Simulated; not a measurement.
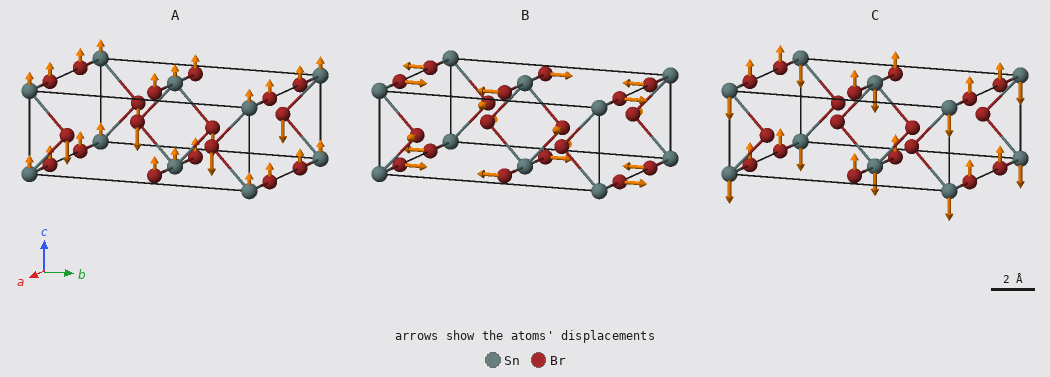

Modes of crystalline SnBr4 (a generated structure), space group Cmmm (No. 65), at the zone centre. Displacements are drawn as orange arrows; their common scale and sign are arbitrary. The picture is a ball-and-stick view of the conventional cell (2 times the calculation's cell), seen slightly off an axis. Lengths and directions refer to the drawn axes.

Level of theory: DFT PBE, scalar-relativistic, plane waves, PAW.

Frequencies are those without the non-analytic (LO–TO) term.

**Which are infrared-active and which Raman-active?**

A is B₁u, infrared-active by symmetry (104 cm⁻¹). B is B₁g, Raman-active by symmetry (3i cm⁻¹). C is B₁u, infrared-active by symmetry (46 cm⁻¹). The crystal has a centre of inversion, so no mode is both.

Timing: the PBE phonon run behind this needed 13 min of wall time on one thread of Arm Neoverse V1, with a peak memory of 1.8 GiB. The host was shared, so the time is rough. The program was a development build.
